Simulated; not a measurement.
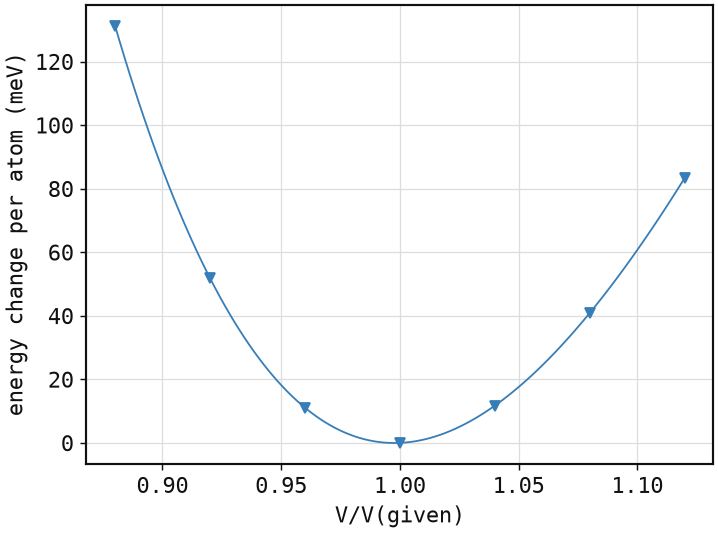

The figure shows the energy change per atom against V/V(given).

Calculation: plane-wave DFT, scalar-relativistic PAW made under PBE with cores redone for the functional, no dispersion; the given relaxed cell is scaled uniformly, energy at zero smearing counts from the unscaled cell, pressure at the given Fermi-Dirac smearing is positive in compression. Level: RPBE, no spin polarisation.

For which of these solids was it computed?
A. Lu, Pm-3m (No. 221), 34.9 Å³/atom
B. Ir, P6_3/mmc (No. 194), 14.8 Å³/atom
C. Cu, Pm-3m (No. 221), 14.5 Å³/atom
D. Pd, Im-3m (No. 229), 15.9 Å³/atom

Answer. D, Pd: energy change per atom from 0 meV to 131 meV, V0 15.9 Å³/atom, B0 144 GPa. The others give: Cu, energy change per atom from 0.00 meV to 74.16 meV, V0 14.5 Å³/atom, B0 88.6 GPa; Ir, energy change per atom from 0 meV to 275 meV, V0 14.74 Å³/atom, B0 327 GPa; Lu, energy change per atom from 0.00 meV to 45.46 meV, V0 34.68 Å³/atom, B0 27.4 GPa.

Run times: 28 timed runs behind this (RPBE equation of state) took 0.63 to 1.7 s of wall time each (median 1 s), on 2 threads of various Arm Neoverse and Intel Xeon processors. The hosts were shared, and the program was a development build.
